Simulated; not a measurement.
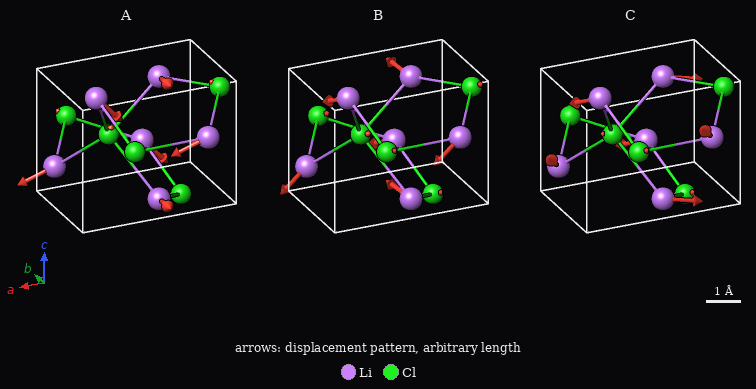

Modes of a crystal of LiCl (a generated structure), space group P3₂21 (No. 154), at the zone centre (one member of each degenerate set). Displacements are drawn as red arrows; their common scale and sign are arbitrary. The picture is a ball-and-stick view of the cell of the calculation, seen from a free direction.

These are results of DFT PBE, scalar-relativistic, plane waves, PAW, not measurements.

Frequencies are those without the non-analytic (LO–TO) term.

> Which are infrared-active and which Raman-active?

A is A₂, infrared-active by symmetry (324 cm⁻¹). B is E, infrared- and Raman-active by symmetry (300 cm⁻¹). C is A₁, Raman-active by symmetry (280 cm⁻¹).

Run time: the PBE phonon run behind this took 6.3 min of wall time on one thread of Arm Neoverse V2, with a peak memory of 1.4 GiB. The host was shared, so the time is rough. The program was a development build.
